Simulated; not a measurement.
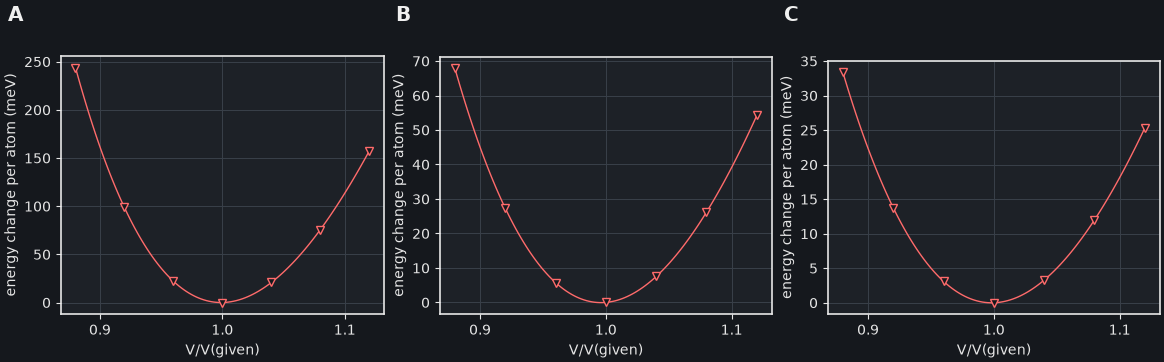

Each panel shows the energy change per atom against V/V(given) for one of these solids: Ru, P6_3/mmc (No. 194), 13.8 Å³/atom; Sc, P6_3/mmc (No. 194), 24.7 Å³/atom; Sr, P6_3/mmc (No. 194), 55.2 Å³/atom.

How it was computed, with an electronic-structure code: plane-wave DFT, scalar-relativistic PAW made under PBE with cores redone for the functional, no dispersion; the given relaxed cell is scaled uniformly, energy at zero smearing counts from the unscaled cell, pressure at the given Fermi-Dirac smearing is positive in compression. Level: PBE, no spin polarisation.

Which panel belongs to which solid?

Answer. A is Ru (energy change per atom from 0 meV to 244 meV, V0 13.76 Å³/atom, B0 312 GPa); B is Sc (energy change per atom from 0.00 meV to 67.89 meV, V0 24.64 Å³/atom, B0 54.3 GPa); C is Sr (energy change per atom from 0.00 meV to 33.37 meV, V0 55.06 Å³/atom, B0 11.7 GPa).

Time and hardware: 21 timed runs behind this (PBE equation of state; inputs of 2 to 4 atoms) needed 7.9 to 21 s of wall time each (median 13 s), on one thread (processor not recorded). The program was a development build.
